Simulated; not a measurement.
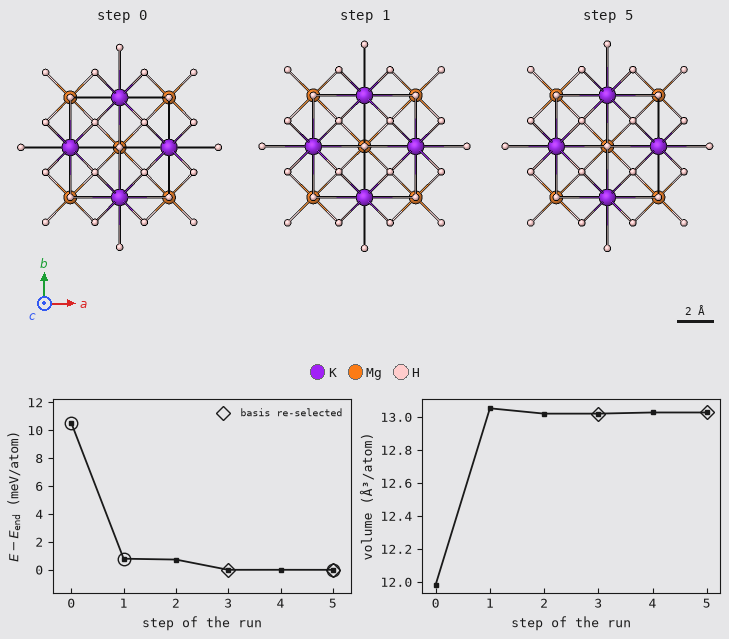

Frames of a relaxation of crystalline KMgH$_{3}$ (built on the CaTiO3 type), marked on the history of the run. Style: ball-and-stick. Shown: the conventional cell (2 times the calculation's cell), along the c axis. Lengths and directions refer to the drawn axes.

Case: CaTiO3 type (Cmmm, No. 65).

Method: DFT PBE, scalar-relativistic, plane waves, PAW. Settings: plane-wave cutoff 420 eV; k-point mesh 6 × 6 × 6; occupations gaussian; smearing width 0.02 eV; no spin polarisation; cell and atoms relaxed; force threshold 0.01 eV/Å; at most 80 steps.

### Describe the path.

The atoms keep their places relative to the cell (all moves are under 0.005 Å). Cell: a 5.498 → 5.690 Å (+3.5 %), b 5.565 → 5.690 Å (+2.3 %), c 3.917 → 4.024 Å (+2.7 %). Volume +8.7 %. Near-neighbour distances that change, for instance: K–Mg 3.375 → 3.484 Å, H–K 2.749 → 2.845 Å, K–Mg 3.403 → 3.485 Å, H–K 2.782 → 2.845 Å. The space group (tolerance 0.01 Å) goes from Cmmm (No. 65) to Pm-3m (No. 221). Over 3 accepted moves (5 points after the start) the energy falls by 10.5 meV per atom. All forces vanish by symmetry, so only the cell relaxes. The pressure goes from 3.38 to 0.00 GPa. At 2 points the geometry stayed and the basis and grid were re-selected for the new cell (energy shift of 0.7 meV per atom at most each time). Cost: 31 s on 1 thread of Arm Neoverse N1, on a shared host, peak memory 0.34 GiB. Energy changes below include the shifts from bases selected anew. From step 0 to 1: volume +8.9 %, energy −9.7 meV per atom. From step 1 to 5: volume −0.2 %, energy −0.8 meV per atom.

| step | E − E(0), meV/atom | pressure, GPa | volume, Å³/atom | note |
| --- | --- | --- | --- | --- |
| 0 | 0.00 | 3.38 | 11.985 |  |
| 1 | -9.73 | -0.11 | 13.053 |  |
| 2 | -9.79 | -0.02 | 13.021 |  |
| 3 | -10.53 | 0.02 | 13.021 | same geometry, new basis |
| 4 | -10.53 | 0.00 | 13.028 |  |
| 5 | -10.53 | 0.00 | 13.028 | same geometry, new basis |
